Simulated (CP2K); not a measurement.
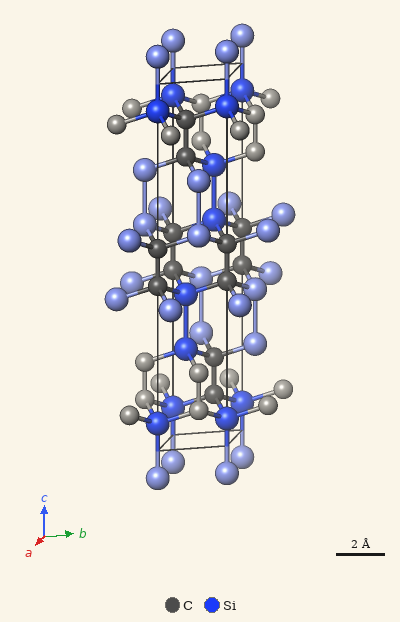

Fig. 1: The structure (ball-and-stick view of the cell 3 times as large as that of the calculation, set on its symmetry axes, seen slightly off an axis; neighbours outside the cell are drawn fainter). An atom can appear more than once, as a periodic image.

# Single-point calculation of SiC

SiC (4 atoms in the cell), computed with with the settings of its input (CP2K 2026.2).

The structure was built on a prototype by a generator. Some settings of this run were made unusual or wrong on purpose. The geometry comes from this level: r2SCAN.

## Input
```
&GLOBAL
 PROJECT run
 RUN_TYPE ENERGY_FORCE
 PRINT_LEVEL LOW
&END GLOBAL
&FORCE_EVAL
 METHOD QS
 STRESS_TENSOR ANALYTICAL
 &DFT
  BASIS_SET_FILE_NAME BASIS_MOLOPT
  POTENTIAL_FILE_NAME GTH_POTENTIALS
  &QS
   EXTRAPOLATION USE_GUESS
  &END QS
  &MGRID
   CUTOFF 350
   REL_CUTOFF 10
  &END MGRID
  &XC
   &XC_FUNCTIONAL PBE
   &END XC_FUNCTIONAL
  &END XC
  &KPOINTS
   SCHEME MONKHORST-PACK 5 5 5
   SYMMETRY F
   FULL_GRID F
  &END KPOINTS
  &SCF
   ADDED_MOS 10
   EPS_SCF 1e-6
   MAX_SCF 80
   &DIAGONALIZATION
   &END DIAGONALIZATION
   &MIXING
    METHOD BROYDEN_MIXING
    ALPHA 0.3
   &END MIXING
   &SMEAR
    METHOD FERMI_DIRAC
    ELECTRONIC_TEMPERATURE [K] 232
   &END SMEAR
   &PRINT
    &ITERATION_INFO
    &END ITERATION_INFO
   &END PRINT
  &END SCF
  &PRINT
   &BAND_STRUCTURE
    FILE_NAME bands.bs
    ADDED_MOS 6
    &KPOINT_SET
     UNITS B_VECTOR
     SPECIAL_POINT 0.00000000 0.00000000 0.00000000
     NPOINTS 0
    &END KPOINT_SET
    &KPOINT_SET
     UNITS B_VECTOR
     SPECIAL_POINT 0.50000000 0.50000000 0.50000000
     NPOINTS 0
    &END KPOINT_SET
    &KPOINT_SET
     UNITS B_VECTOR
     SPECIAL_POINT 0.81468241 0.18531759 0.50000000
     NPOINTS 0
    &END KPOINT_SET
    &KPOINT_SET
     UNITS B_VECTOR
     SPECIAL_POINT 0.50000000 -0.18531759 0.18531759
     NPOINTS 0
    &END KPOINT_SET
    &KPOINT_SET
     UNITS B_VECTOR
     SPECIAL_POINT 0.50000000 0.00000000 0.00000000
     NPOINTS 0
    &END KPOINT_SET
    &KPOINT_SET
     UNITS B_VECTOR
     SPECIAL_POINT 0.34265880 -0.34265880 0.00000000
     NPOINTS 0
    &END KPOINT_SET
    &KPOINT_SET
     UNITS B_VECTOR
     SPECIAL_POINT 0.65734120 0.00000000 0.34265880
     NPOINTS 0
    &END KPOINT_SET
    &KPOINT_SET
     UNITS B_VECTOR
     SPECIAL_POINT 0.50000000 0.00000000 0.50000000
     NPOINTS 0
    &END KPOINT_SET
    &KPOINT_SET
     UNITS B_VECTOR
     SPECIAL_POINT 0.00000000 0.50000000 0.50000000
     NPOINTS 0
    &END KPOINT_SET
   &END BAND_STRUCTURE
  &END PRINT
 &END DFT
 &SUBSYS
  &CELL
   A 5.61107098 0.00000000 0.00000000
   B 4.76399815 2.96453017 0.00000000
   C 4.76399815 1.36124551 2.63352422
  &END CELL
  &COORD
   SCALED
   C 0.44919107 0.44919107 0.44919107
   Si 0.92547406 0.92547406 0.92547406
   Si 0.07452594 0.07452594 0.07452594
   C 0.55080893 0.55080893 0.55080893
  &END COORD
  &KIND C
   BASIS_SET SZV-MOLOPT-SR-GTH
   POTENTIAL GTH-PBE
  &END KIND
  &KIND Si
   BASIS_SET SZV-MOLOPT-SR-GTH
   POTENTIAL GTH-PBE
  &END KIND
 &END SUBSYS
 &PRINT
  &STRESS_TENSOR
  &END STRESS_TENSOR
  &FORCES
  &END FORCES
 &END PRINT
&END FORCE_EVAL
```

Run on 2 threads of Arm Neoverse V2, 24 GiB of memory available, shared host.

Launch command:
```bash
cp2k.psmp -i run.inp
```

## Log
```
knug3k

 CP2K| version string:                                       CP2K version 2026.2
 CP2K|            -lib tblite libvori libbqb
 CP2K| Input file name                                                   run.inp

 GLOBAL| Force Environment number                                              1
 GLOBAL| Cholesky decomposition library                                ScaLAPACK
 GLOBAL| Direct generalized diagonalization requested                          F
 GLOBAL| Matrix multiplication library                                 ScaLAPACK

 GENERATE|  Preliminary Number of Bonds generated:                             0
 GENERATE|  Achieved consistency in connectivity generation.

 *******************************************************************************
 *******************************************************************************
 **                                                                           **
 **     #####                         ##              ##                      **
 **    ##   ##            ##          ##              ##                      **
 **   ##     ##                       ##            ######                    **
 **   ##     ##  ##   ##  ##   #####  ##  ##   ####   ##    #####    #####    **
 **   ##     ##  ##   ##  ##  ##      ## ##   ##      ##   ##   ##  ##   ##   **
 **   ##  ## ##  ##   ##  ##  ##      ####     ###    ##   ######   ######    **
 **    ##  ###   ##   ##  ##  ##      ## ##      ##   ##   ##       ##        **
 **     #######   #####   ##   #####  ##  ##  ####    ##    #####   ##        **
 **           ##                                                    ##        **
 **                                                                           **
 **                                                ... make the atoms dance   **
 **                                                                           **
 **                      J. Chem. Phys. 152, 194103 (2020)                    **
 **                                                                           **
 *******************************************************************************

 *** available. The full set of unoccupied MOs will be used. Use           ***
 *** 'ADDED_MOS -1' to always use all available MOs and to get rid of this ***
 *** warning.                                                              ***

 TOTAL NUMBERS AND MAXIMUM NUMBERS

  Total number of            - Atomic kinds:                                   2
                             - Atoms:                                          4
                             - Shell sets:                                     4
                             - Shells:                                         8
                             - Primitive Cartesian functions:                 18
                             - Cartesian basis functions:                     16
                             - Spherical basis functions:                     16

  Maximum angular momentum of- Orbital basis functions:                        1
                             - Local part of the GTH pseudopotential:          2
                             - Non-local part of the GTH pseudopotential:      2

 SCF PARAMETERS         Density guess:                                    ATOMIC
                        --------------------------------------------------------
                        max_scf:                                              80
                        max_scf_history:                                       0
                        max_diis:                                              4
                        --------------------------------------------------------
                        eps_scf:                                        1.00E-06
                        eps_scf_history:                                0.00E+00
                        eps_diis:                                       1.00E-01
                        eps_eigval:                                     1.00E-05
                        --------------------------------------------------------
                        level_shift [a.u.]:                             0.000000
                        added MOs                                         8    0
                        --------------------------------------------------------
                        Mixing method:                            BROYDEN_MIXING
                                                charge density mixing in g-space
                        --------------------------------------------------------
                        Smear method:                                FERMI_DIRAC
                        Electronic temperature [K]:                        232.0
                        Electronic temperature [a.u.]:                  7.35E-04
                        Accuracy threshold:                             1.00E-10
                        --------------------------------------------------------
                        No outer SCF

 Extrapolation method: initial_guess

 Number of electrons:                                                         16
 Number of occupied orbitals:                                                  8
 Number of molecular orbitals:                                                16

 Number of orbital functions:                                                 16
 Number of independent orbital functions:                                     16

 SCF WAVEFUNCTION OPTIMIZATION

  ------------------------------------------------------------------------------
     1 NoMix/Diag. 0.30E+00    0.3     1.17828284       -18.9574010485 -1.90E+01
     2 Broy./Diag. 0.30E+00    0.5     0.01925754       -19.1510871894 -1.94E-01
     3 Broy./Diag. 0.30E+00    0.5     0.01639416       -19.1227453009  2.83E-02
     4 Broy./Diag. 0.30E+00    0.5     0.00613374       -19.1124660434  1.03E-02
     5 Broy./Diag. 0.30E+00    0.5     0.00018944       -19.0939739583  1.85E-02
     6 Broy./Diag. 0.30E+00    0.5     0.00030396       -19.0921295820  1.84E-03
     7 Broy./Diag. 0.30E+00    0.5     0.00000307       -19.0922134033 -8.38E-05
     8 Broy./Diag. 0.30E+00    0.5     0.00000803       -19.0922418417 -2.84E-05
     9 Broy./Diag. 0.30E+00    0.5     0.00000020       -19.0922544043 -1.26E-05

  *** SCF run converged in     9 steps ***

  Electronic density on regular grids:        -15.9999998656        0.0000001344
  Core density on regular grids:               15.9999999979       -0.0000000021
  Total charge density on r-space grids:        0.0000001322
  Total charge density g-space grids:           0.0000001322

  Overlap energy of the core charge distribution:               0.00000000354638
  Self energy of the core charge distribution:                -47.18600070981247
  Core Hamiltonian energy:                                     13.46102705472180
  Hartree energy:                                              20.69552215577374
  Exchange-correlation energy:                                 -6.06280290849113
  Electronic entropic energy:                                  -0.00000000000000
  Fermi energy:                                                 0.46928549530496

  Total energy:                                               -19.09225440426168
  Total energy (extrapolated to T->0):                        -19.09225440426168

 KPOINTS| Band Structure Calculation
 KPOINTS| Number of k-point sets                                               9
 KPOINTS| Number of added MOs/bands                                            6
 KPOINTS| Number of k-points in set    1                                       1
 KPOINTS| In units of b-vector [2pi/Bohr]
 KPOINTS| Special point     1 not specifi     0.000000     0.000000     0.000000
 KPOINTS| Time for k-point line                                            0.002
 KPOINTS| Number of k-points in set    2                                       1
 KPOINTS| In units of b-vector [2pi/Bohr]
 KPOINTS| Special point     1 not specifi     0.500000     0.500000     0.500000
 KPOINTS| Time for k-point line                                            0.002
 KPOINTS| Number of k-points in set    3                                       1
 KPOINTS| In units of b-vector [2pi/Bohr]
 KPOINTS| Special point     1 not specifi     0.814682     0.185318     0.500000
 KPOINTS| Time for k-point line                                            0.002
 KPOINTS| Number of k-points in set    4                                       1
 KPOINTS| In units of b-vector [2pi/Bohr]
 KPOINTS| Special point     1 not specifi     0.500000    -0.185318     0.185318
 KPOINTS| Time for k-point line                                            0.002
 KPOINTS| Number of k-points in set    5                                       1
 KPOINTS| In units of b-vector [2pi/Bohr]
 KPOINTS| Special point     1 not specifi     0.500000     0.000000     0.000000
 KPOINTS| Time for k-point line                                            0.002
 KPOINTS| Number of k-points in set    6                                       1
 KPOINTS| In units of b-vector [2pi/Bohr]
 KPOINTS| Special point     1 not specifi     0.342659    -0.342659     0.000000
 KPOINTS| Time for k-point line                                            0.002
 KPOINTS| Number of k-points in set    7                                       1
 KPOINTS| In units of b-vector [2pi/Bohr]
 KPOINTS| Special point     1 not specifi     0.657341     0.000000     0.342659
 KPOINTS| Time for k-point line                                            0.002
 KPOINTS| Number of k-points in set    8                                       1
 KPOINTS| In units of b-vector [2pi/Bohr]
 KPOINTS| Special point     1 not specifi     0.500000     0.000000     0.500000
 KPOINTS| Time for k-point line                                            0.002
 KPOINTS| Number of k-points in set    9                                       1
 KPOINTS| In units of b-vector [2pi/Bohr]
 KPOINTS| Special point     1 not specifi     0.000000     0.500000     0.500000
 KPOINTS| Time for k-point line                                            0.002

 ENERGY| Total FORCE_EVAL ( QS ) energy [hartree]            -19.092271249882977

 FORCES| Atomic forces [hartree/bohr]
 FORCES|   Atom     x               y               z               |f|
 FORCES|      1  3.10385646E-02  8.86865872E-03  5.39935679E-03   3.27291713E-02
 FORCES|      2  1.07646847E-02  3.07576747E-03  1.87252857E-03   1.13509976E-02
 FORCES|      3 -1.07659036E-02 -3.07593987E-03 -1.87268346E-03   1.13522258E-02
 FORCES|      4 -3.10373460E-02 -8.86848643E-03 -5.39920196E-03   3.27279434E-02
 FORCES| Sum    -3.26575905E-10 -1.10265387E-10 -5.84882906E-11
 FORCES| Total atomic force                                       3.49615728E-10

 STRESS| Analytical stress tensor [bar]
 STRESS|                        x                   y                   z
 STRESS|      x        6.08285186761E+04  -4.06822069711E+04  -2.47676271246E+04
 STRESS|      y       -4.06822069711E+04   1.91573976159E+05  -7.07754596712E+03
 STRESS|      z       -2.47676271246E+04  -7.07754596712E+03   1.98890535631E+05
 STRESS| 1/3 Trace                                             1.50431010155E+05
 STRESS| Determinant                                           1.85370334127E+15

 STRESS| Eigenvectors and eigenvalues of the analytical stress tensor [bar]
 STRESS|                        1                   2                   3
 STRESS| Eigenvalues   4.48948751472E+04   2.03198792469E+05   2.03199362849E+05
 STRESS|      x           0.948339478893     -0.315055989776     -0.037308927597
 STRESS|      y           0.270987406398      0.865562661354     -0.421149741592
 STRESS|      z           0.164978963344      0.389282676953      0.906223448758
```

## What the run reported

| quantity | value |
| --- | --- |
| outcome | converged |
| space group (tolerance 0.01 Å) | R-3m (166) |
| electrons treated | 16 |
| free energy | −519.5272 eV |
| band gap | 3.86 eV |
| pressure | 15.04 GPa |
| largest force (length of the vector) | 1.683 eV/Å |
| wall time | 5.6 s (CPU time 9.9 s) |
| peak memory | 0.29 GiB |

## Diagnosis

Some settings of this run were drawn to be unusual or wrong. It converged; results that depend on the unusual settings are not reference values.
